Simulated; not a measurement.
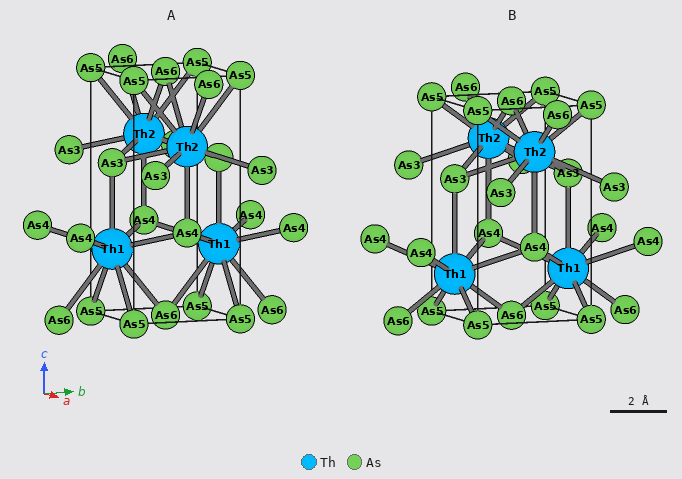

Two geometries of crystalline ThAs$_{2}$ (built on the UAs2 type) (coarse preliminary run), drawn at one scale. One is the start of a relaxation, the other its converged end. A ball-and-stick model of the cell of the calculation, seen slightly off an axis.

The calculation used DFT PBE, scalar-relativistic, plane waves, PAW. Set-up: plane-wave cutoff 420 eV; k-point mesh 4 × 4 × 4; occupations gaussian; smearing width 0.05 eV; no spin polarisation; cell relaxed at fixed volume; force threshold 0.04 eV/Å; at most 40 steps.

Question: Which one is relaxed?

Answer: Structure A is the relaxed one. The energy falls by 667 meV per atom in 9 accepted moves (11 points after the start). Largest force component: 4.6 eV/Å at the start, 0.0063 eV/Å at the end. Pressure: 6.25 GPa at the start and −4.96 GPa at the end. The line search rejected the trial step at point 7 of the run, counted from 0. The SCF was repeated once at an unchanged geometry on a basis and grid sized afresh for the cell, which shifted the energy by 1.5 meV per atom at most. The largest moves relative to the cell, 0.68 Å, are those of Th1 and Th2. Th2 goes along −c. Largest moves by element: Th 0.68 Å, As 0.12 Å. The drawn cell changes at constant volume: a = b 4.443 → 4.168 Å (−6.2 %), c 7.833 → 8.899 Å (+13.6 %). Some distances before and after: Th1–As5 2.745 → 3.262 Å, Th1–As3 3.477 → 3.154 Å, Th1–As4 3.339 → 3.036 Å. Among the angles between lasting bonds that change: Th1–As5–Th1 108.1° → 79.4°, Th1–As5–Th2 110.2° → 126.3°, Th2–As3–Th2 140.4° → 152.3°. The space group stays P4/nmm (No. 129).

The PBE fixed-volume relaxation behind this (6 atoms in its input) took 30 s (wall time) on 4 threads of Intel Xeon Platinum 8488C (Sapphire Rapids), with a peak memory of 0.67 GiB. The command was `dft run input.yaml --threads 4 --pin off --max-ram 8192MiB --backend cpu --events-out ev --progress --plain --runs-dir out`. The host was shared, and the program was a development build.
